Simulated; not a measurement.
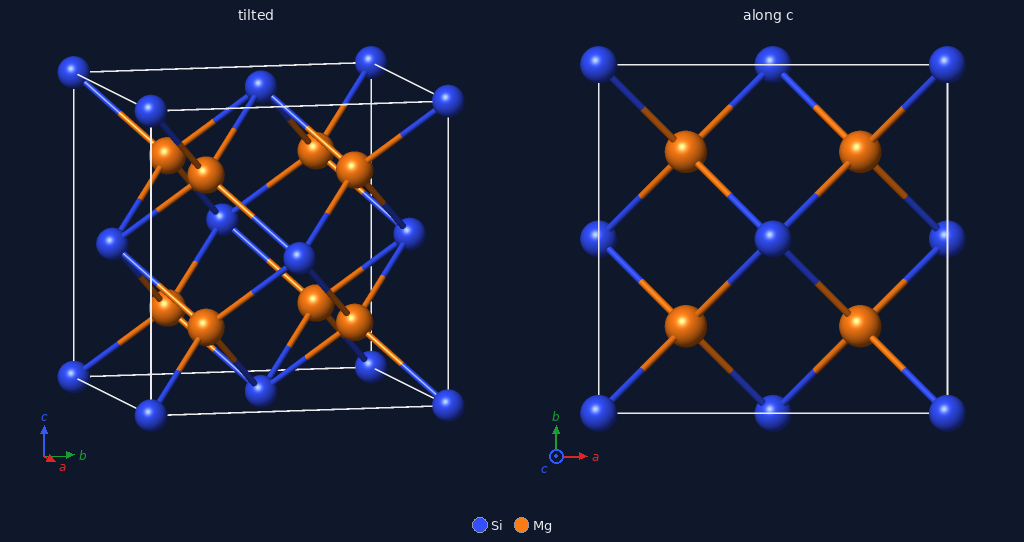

This ball-and-stick model is shown slightly off an axis and along the c axis. The wireframe shows the conventional unit cell.

Mg$_{2}$Si, antifluorite, space group Fm-3m (No. 225), a = 6.338 Å, b = 6.338 Å, c = 6.338 Å, α = 90.00°, β = 90.00°, γ = 90.00°. The structure was taken from a structure type filled with these elements by a generator (whether the compound takes this form wasn't checked). Earlier steps of the study may have refined or changed the cell and positions. The program was used for an electronic-structure calculation on it.

This one geometry was computed with an electronic-structure code (DFT, plane waves, PAW) at three levels of theory: PBE, HSE06 and r2SCAN. It was relaxed beforehand with r2SCAN.

Question: How does the band gap change with the level of theory?

Answer: PBE: a gap of 0.20 eV, indirect; r2SCAN: a gap of 0.45 eV, indirect; HSE06: a gap of 0.56 eV, indirect.

Question: Collect the results in a table.

Answer:
| level | cutoff (eV) | k-mesh of the run's cell | gap (eV) | pressure (GPa) |
| --- | --- | --- | --- | --- |
| PBE | 420 | 8×8×8 | 0.20 | 0.7 |
| HSE06 | 420 | 6×6×6 | 0.56 | 0.0 |
| r2SCAN | 500 | 8×8×8 | 0.45 | 0.0 |

Gaps are taken on the k-mesh, the band path or extra points of each run.

Wall times with 3 atoms in the input: PBE single point, 0.8 s on 2 threads; r2SCAN single point, 1.9 s on 2 threads; HSE06 single point, 71 s on one NVIDIA H100 GPU, with 2 threads. They ran on 2 threads of AMD EPYC 7R13 (Zen 3), plus one NVIDIA H100 GPU for one of the runs. This isn't a like-for-like benchmark. The hosts were shared with other jobs. The program was a development build.
